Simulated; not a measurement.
MoS: band-structure calculation

System: MoS (2 atoms in the cell).
Method: DFT r2SCAN, scalar-relativistic, plane waves, PAW, spin-polarised.

The structure was built on a prototype by a generator; it need not be a known phase. Figures and captions count atoms from 1; the log counts them from 0 in places.

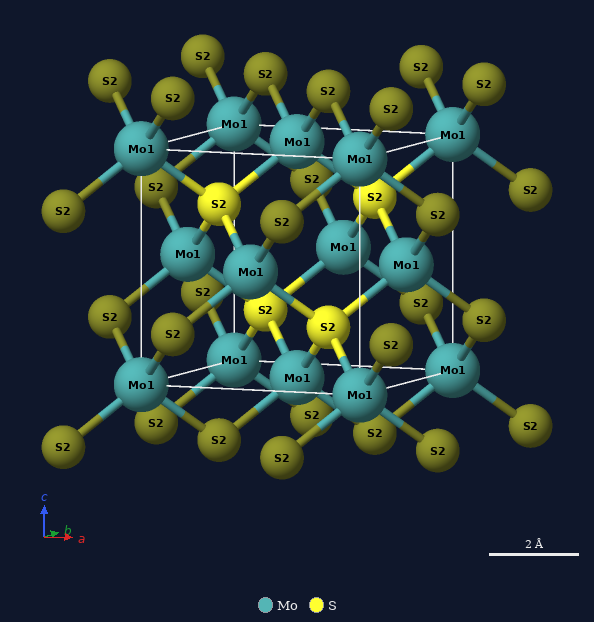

**Figure 1.** The structure (ball-and-stick view of the cell 4 times as large as that of the calculation, set on its symmetry axes, seen slightly off an axis; neighbours outside the cell are drawn fainter; atoms are numbered from 1 in the order of the input). An atom can appear more than once, as a periodic image. Near neighbours in the periodic cell (some may lie outside the picture): Mo has 4 S at 2.32 Å; S has 4 Mo at 2.32 Å.

### Key numbers

- outcome: converged
- space group (tolerance 0.01 Å): F-43m (216)
- electrons treated: 20
- free energy: −5873.5881 eV
- Fermi energy: 12.135 eV
- gap on the k-point mesh: none (metallic)
- net moment of the cell: 1.23 μB
- integrated absolute moment: 1.29 μB
- pressure: 0.12 GPa
- largest force (length of the vector): under 0.001 eV/Å
- hardware: 2 threads of Arm Neoverse V2, 24 GiB of memory available, shared host
- wall time: 38 s (CPU time 74 s)
- peak memory: 0.51 GiB

### Notes

Warnings of the run: no lower state was ruled out.

### Input file
```yaml
crystal:
  lattice:
    - [0.0, 2.6776536121, 2.6776536121]
    - [2.6776536121, 0.0, 2.6776536121]
    - [2.6776536121, 2.6776536121, 0.0]
  atoms:
    - { symbol: Mo, position: [0.0, 0.0, 0.0], spin: 0.9 }
    - { symbol: S, position: [0.25, 0.25, 0.25] }
basis:
  ecutwfc: 500
  ecutrho_ratio: 4
kpoints:
  mp_grid: { grid: [12, 12, 12] }
  band_path:
    path:
      - [[0.0, 0.0, 0.0], [-0.5, -0.5, 0.0], [-0.375, -0.375, 0.25]]
      - [[-0.375, 0.0, 0.375], [0.0, 0.0, 0.0], [0.0, 0.0, 0.5], [-0.5, -0.25, 0.25], [-0.5, -0.5, 0.0]]
    npoints: 14
hamiltonian:
  xc: r2scan
scf:
  occupations: { method: gaussian, width: 0.05 }
  n_extra_bands: 12
output:
  forces: true
  stress: true
  eigenvalues: true
  populations: true
  dos: { projected: true, de: 0.02, nscf_kmesh: { grid: [18, 18, 18] } }
  bader: true
  write_density: true
  write_potential: true
  elf: true
  volumetric_format: npy
magnetization:
  spin_polarized: true
checkpoint:
  read: start.run
  write: ck
  compress: false
  write_wavefunctions: false
  write_every: 100000
```

Launch command:
```bash
dft run input.yaml --threads 2 --pin off --max-ram 2662MiB --backend cpu --events-out ev --progress --plain --runs-dir out
```

### Output
```
Warning: checkpoint.read: spin seed differs: saved b983780bde73…, current 0c949816748a…; the loaded state replaces the seed-built initial guess (but the starting_ns of a DFT+U solve that opens without the state's occupation matrices), so the run may converge into the producing seed's basin, or, where the symmetry group that follows from this deck's starting moments and starting_ns does not hold the saved magnetisation, lose that magnetisation at its first build. Where atoms have moved since the state was saved, this difference can also decide whether moments are moved with them. A self-consistent run of this deck without the state starts from its starting moments and, under a DFT+U term, its starting_ns
scf.n_extra_bands = 12 over 10 filled bands (N_el = 20.0): the run solves 22 bands
Engine: dft, aarch64-unknown-linux-gnu
Pseudopotentials: kind: paw
Pseudopotential: Mo, paw, valence charge 14, recommended cutoff 500 eV (meta_gga), Mo.paw
Pseudopotential: S, paw, valence charge 6, recommended cutoff 500 eV (meta_gga), S.paw
Functional definition: r2SCAN
  parameter k0 = 0.174
  parameter k1 = 0.065
  parameter a1 = 4.9479
  exchange = r2scan_x(k0 = k0, k1 = k1, a1 = a1)
  correlation = r2scan_c
Crystal: 2 atoms, lattice volume = 38.397 Å³
Basis set: ecut = 500 eV, 941 PW (Γ), exchange–correlation on 120×120×120 points (64 copies of the dense FFT grid, shifted against one another)
Bands: 22, of which v1, the nominal top of the filled ones, is band 10 counted from 1 (9 counted from 0)
Symmetry: 24 space group operations
Space group: F-43m (ITA 216), of the structure as read, at distance tolerance 3.4e-5 Å
Magnetic group: BNS 216.74 (UNI 1576), of the structure as read, at distance tolerance 3.4e-5 Å
k-points: 72 of 1728 (time reversal used)
Non-local potential: Mo, projectors of the file, l = 0: 3, l = 1: 2, l = 2: 2, l = 3: 1
Non-local potential: S, projectors of the file, l = 0: 2, l = 1: 2, l = 2: 2
PAW form: soft (Blöchl's): semilocal exchange-correlation on the pseudo side does not see the compensation charge
PAW frozen core: Mo, regenerated for the run's functional (the file was generated under x = pbe(κ = 0.804, μ = 0.2195149727645171), c = pbe(β = 0.06672455060314922))
PAW frozen core: S, regenerated for the run's functional (the file was generated under x = pbe(κ = 0.804, μ = 0.2195149727645171), c = pbe(β = 0.06672455060314922))
PAW one-centre angular grid: Mo, 590 points (default); XC on 160 Gauss nodes
PAW one-centre angular grid: S, 302 points (default); XC on 160 Gauss nodes
Initial density: read from a saved state, or passed on in memory by an earlier SCF of this step, an earlier step, the calling program or the single point that the run made first
Stability of the state it starts from, as read at its close in the collinear treatment: not read, because the mixer in use, unlike msr1, does not test its closes by its own steps (another_mixer); its run was given moments
Starting moments: Σ|m| = 0.9 μB on 1 of 2 sites; this step starts from the density that it was given
Initial wavefunctions: pseudopotential atomic-orbital guess
Functional: x = r2scan, c = r2scan; τ floored in thin density (d = 2e-4 eV/Å³)
iter 1 solved again at ethr=5.21e-7 eV; its pass at ethr=3.10e-3 eV (dr2=1.04e-4 eV) is discarded
SCF iter   1: F=—  HF=-5873.588091 eV  |F-HF|=—  |Δ(HF+E_count)|=         —  Δρ=2.90e-6 (↑2.47e-6 ↓2.90e-6)  dr2=1.04e-8  dr2_τ=2.33e-10  dr2_m=5.86e-10  M=1.230 μB ∫|m|=1.292 μB  β_m=1.20  ethr=5.21e-7  ⟨swp⟩=3.0  Hψ=26247  notcnv=0
eigensolver tolerance schedule: the retry pair's looser diagonalisation over-reported the residual by 10025.79 of it (diagonalisation noise at an unbounded share of the residual, at the tolerance the schedule requests for it); recorded, not acted on — ethr = c·dr2/N_el stays at c = 1.0e-1
preconditioner: auto → Kerker (q_TF=auto, 2.447 Å⁻¹)  [metal: Δε(μ)=0.021 eV  Ē_g=15.366 eV  σ=0.050 eV  W_gap=0.23  n_scr=14 (ndim 8)  ℏωp=20.8 eV  f_vac=0.000  D(μ)=1.23/eV (n_scr^D=14)]
spin=Collinear: Kerker preconditioning applied to the charge; magnetization (m = ρ↑ − ρ↓) channel mixes plain (no charge-response kernel on spin).
SCF iter   2: F=—  HF=-5873.588091 eV  |F-HF|=—  |Δ(HF+E_count)|=   2.26e-8  Δρ=1.49e-6 (↑1.49e-6 ↓1.47e-6)  dr2=4.00e-9  dr2_τ=4.95e-11  dr2_m=4.14e-11  M=1.230 μB ∫|m|=1.292 μB  β_m=1.20  ethr=5.19e-11  ⟨swp⟩=9.8  Hψ=16323  notcnv=0  κ⁻¹=1.0e0(r=1)
SCF iter   3: F=-5873.588091 eV  HF=-5873.588091 eV  |F-HF|=2.03e-9  |Δ(HF+E_count)|=   3.70e-9  Δρ=9.76e-7 (↑9.71e-7 ↓9.76e-7)  dr2=1.79e-9  dr2_τ=1.15e-11  dr2_m=1.02e-11  M=1.230 μB ∫|m|=1.292 μB  ethr=2.00e-11  ⟨swp⟩=4.9  Hψ=11834  notcnv=0
SCF 1 converged in 3 iterations: F = -5873.588091 eV  dr2 = 1.79e-9
  greatest PAW one-centre occupation: 0.997 electrons in one spin orbital (limit 2), on the Mo atom at site 0 (counted from 0), in its partial waves of l = 0
this state was not tested for a lower state beside it, because the mixer in use, unlike msr1, does not test its closes by its own steps (another_mixer; see scf.mixing.algorithm and scf.lower_state_search)
NSCF: frozen V_eff on 86 k-points
NSCF: frozen V_eff on 195 k-points
SCF converged after 3 iterations
Magnetization: 1.2296 μB (10.6148 up, 9.3852 down)
Absolute magnetization: 1.2927 μB (∫|ρ↑−ρ↓|, with the PAW one-centre terms)
Spin contamination: 0.0230 ħ² per cell (⟨S²⟩ above its minimum at these occupations)
Per-site moments (μB) at R_I (Å): [(0.8144714840602507, 0.9565528708781773), (0.007288230169331137, 0.9565528708781773)]
Free energy (F): -5873.588091 eV
Harris-Foulkes:  -5873.588091 eV  (|F-HF|=2.03e-9)
Internal energy: -5873.586556 eV  (E = F + TS)
E sigma→0 (E₀):  -5873.587324 eV
Entropy (-TS):   -0.001535 eV (-0.767 meV/atom)
Fermi energy:    12.135149 eV
--- Per-component energies (eV) ---
  E_band       = -171.129623
  E_kinetic    = 551.331345
  E_local      = -1361.462063  (includes V_loc(G=0)·N_el)
  E_nonlocal   = 172.971623
  E_hartree    = 473.339652
  E_xc         = -270.196082
  E_vxc        = -350.587819  (∫ρ·V_xc dr)
  E_paw        = -3828.060242  (= ΣΔE_a)
  E_vpaw       = -151.416171  (= ΣTr[D̂ρ^β])
  E_aug_tail   = 0.000002  (compensation charges beyond the density's cutoff)
  E_vtau       = 21.353657  (kinetic-family band-sum trace: ∫τ·v_τ [+ j·A + Jᵃ·Aᵃ] dr)
  E_ewald      = -1611.179819
  E_core_change = -0.330970  (= ΣΔE_core)
  E_smearing   = -0.001535  (= −TS)
  E_closure    = 0.000000  (closes the sum)
  Σ components = -5873.588091   (vs F -5873.588091, Δ=0.00e0)
--- Forces (eV/Å), atoms counted from 1 ---
  atom   1  Mo     0.00000000    -0.00000000     0.00000000
  atom   2  S      0.00000000     0.00000000     0.00000000
  max |Σ_I F_I| component: 1.48e-16 eV/Å
--- Stress (GPa, compression-positive) ---
        0.120887       0.000000       0.000000
        0.000000       0.120887      -0.000000
        0.000000      -0.000000       0.120887
  P = ⅓ Tr σ = 0.1209 GPa (1.209 kbar)
--- Band table (eV; the first three rows and the last of 144) ---
  k-point 0 ↑: bands = ["-51.2381", "-24.7138", "-24.7138", "-24.7138", "-3.7260", "5.9430", "5.9430", "5.9430", "10.4655", "10.4655", "13.7396", "16.5004", "16.5004", "16.5004", "20.4245", "20.4245", "20.4245", "25.9948", "26.1298", "26.1298", "27.2965", "27.2965"]
  k-point 1 ↑: bands = ["-51.2377", "-24.7213", "-24.7149", "-24.7149", "-3.6720", "5.8733", "5.9795", "5.9795", "10.4423", "10.4423", "13.9810", "16.2466", "16.4783", "16.4783", "20.0657", "20.4506", "20.4506", "25.7096", "25.7096", "25.8660", "27.8456", "27.8456"]
  k-point 2 ↑: bands = ["-51.2365", "-24.7415", "-24.7178", "-24.7178", "-3.5240", "5.7195", "6.0747", "6.0747", "10.4120", "10.4120", "14.4237", "15.7641", "16.3159", "16.3159", "19.3082", "20.5858", "20.5858", "25.2186", "25.2186", "26.0008", "28.7455", "28.7455"]
  k-point 71 ↓: bands = ["-50.3793", "-23.8375", "-23.7993", "-23.7798", "-2.6162", "6.0009", "6.5232", "7.5142", "10.2154", "11.4795", "13.3049", "13.7532", "15.3592", "19.7280", "21.0130", "21.5711", "21.7864", "26.1862", "26.7226", "26.9787", "27.6079", "27.7595"]
--- Löwdin populations: 2 sites ---
  site symbol       q [e]    m [muB]
     0     Mo     13.8493     1.2251
     1      S      5.9450    -0.0266
  spilling = 0.010288 (of n_electrons = 20.000000)
--- Bader charges: 2 sites ---
  site symbol  charge [e]  shift [e]    m [muB]
     0     Mo      1.0810     0.0014     1.1329
     1      S     -1.0810     0.0014     0.0968
  estimated error of the sums over rays = 3.8e-4 e
```

### File bader_charges.tsv
```
# site	symbol	x_ang	y_ang	z_ang	partial_charge_e	electrons	volume_ang3	relative_density_drop	shared_charge_e	partial_wave_shift_e	spin_moment_mub
# quadrature_error_electrons = 3.8e-4
0	Mo	0.0000	0.0000	0.0000	1.08103	40.91897	17.10	-	1.08103	0.00141	1.13286
1	S	1.3388	1.3388	1.3388	-1.08103	17.08103	21.30	-	-1.08103	0.00141	0.09677
```

### File populations.tsv
```
# site	symbol	l	j	q_up	q_dn
# orbitals = lowdin
# n_electrons = 20.000000
# spilling = 0.010288
0	Mo	0_4S	-	0.987245	0.987179
0	Mo	0_5S	-	0.256502	0.227036
0	Mo	1_4P	-	2.991076	2.991165
0	Mo	2_4D	-	3.302373	2.106714
1	S	0_3S	-	0.792975	0.791295
1	S	1_3P	-	2.166211	2.194470
```

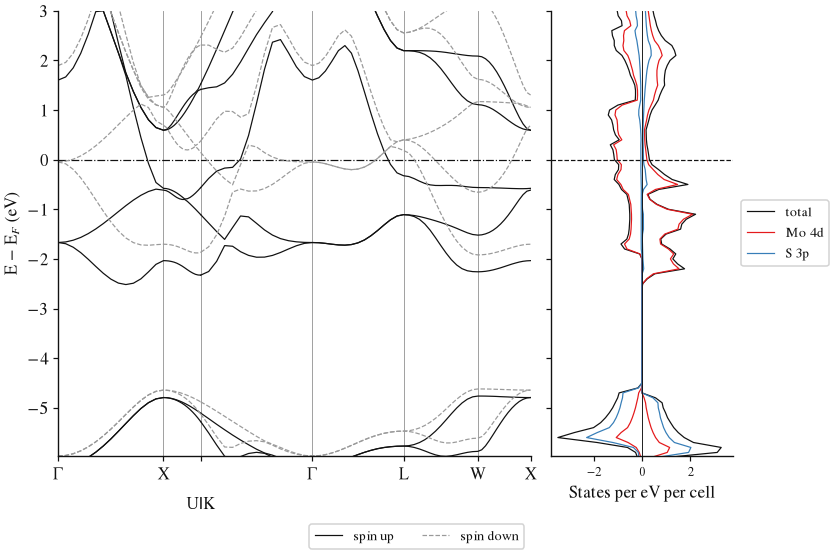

**Figure 2.** Band structure along Γ–X–U|K–Γ–L–W–X and density of states (projected on Löwdin-orthogonalised atomic shells), with energies from the Fermi level. Bands cross the Fermi level: a metal at this level of theory.

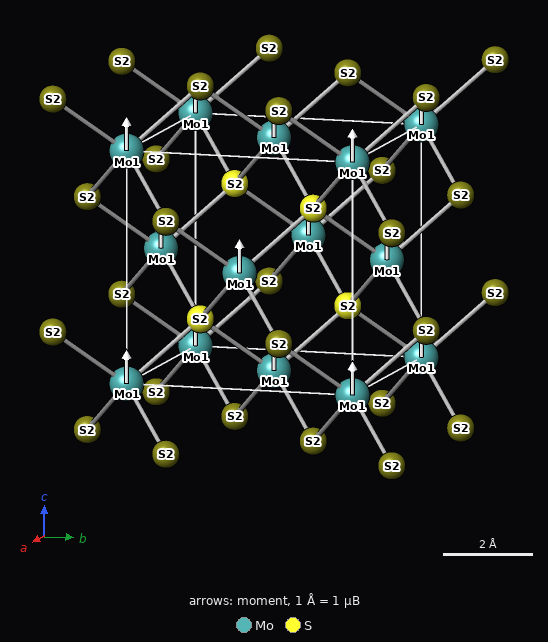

**Figure 3.** Magnetic moments of the sites as white arrows (ball-and-stick view of the cell 4 times as large as that of the calculation, set on its symmetry axes, seen slightly off an axis; neighbours outside the cell are drawn fainter; atoms are numbered from 1 in the order of the input); small moments hardly show. The run is collinear, so the axis drawn is arbitrary. Site moments: Mo1 (0.81 μB). They are counted near the atoms and needn't add up to the moment of the cell.

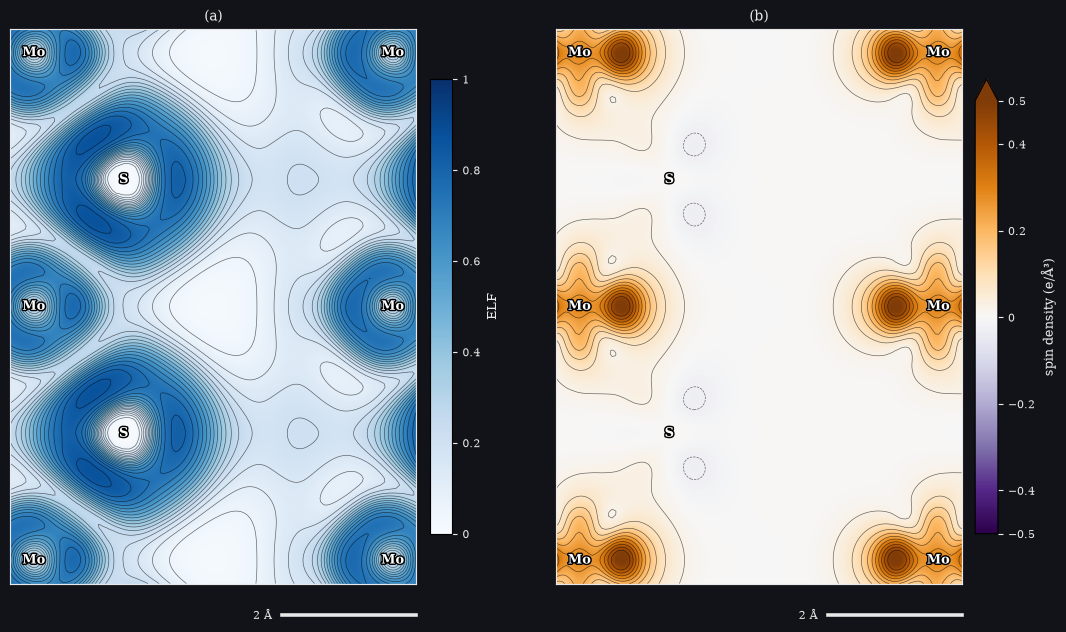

**Figure 4.** (a) ELF; (b) spin density on the (110) plane of the conventional cell. The section cuts through Mo and S sites. Mo–S (2.32 Å): the ELF is about 0.45 at the midpoint. The strong features right at Mo lie inside the PAW spheres (semicore, d or f shells) and say nothing about bonding. The cell of the calculation (2 atoms) carries 1.2 μB net. The fields are those of the smooth PAW valence density.

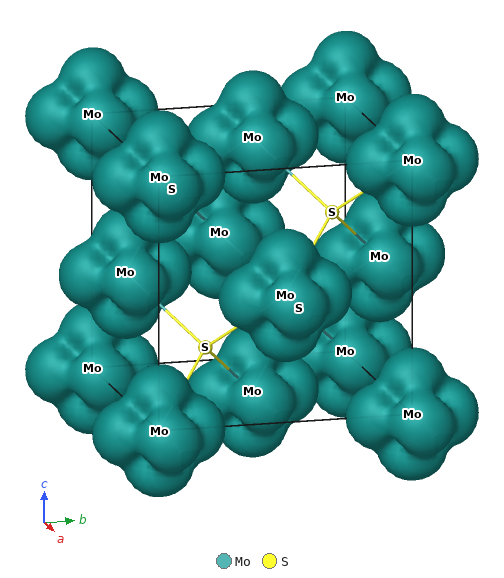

**Figure 5.** Isosurfaces of the magnetisation density (up minus down) at +0.05 (teal) and −0.05 e/Å³ (pink), seen slightly off an axis. Sticks mark near contacts. The outline is the cell set on symmetry axes. The cell of the calculation (2 atoms) carries 1.2 μB net. Only one sign reaches the isovalue.

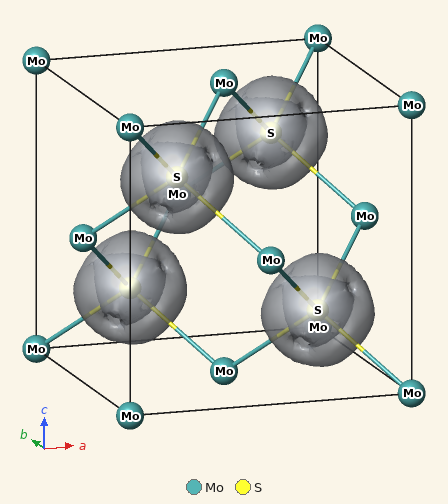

**Figure 6.** Isosurface of the electron localisation function at 0.75 (grey), seen slightly off an axis. Core shells and regions of very low density are left out. Sticks mark near contacts. The outline is the cell set on symmetry axes. Profiles from the grid: Mo–S (2.32 Å): the ELF is about 0.45 at the midpoint.
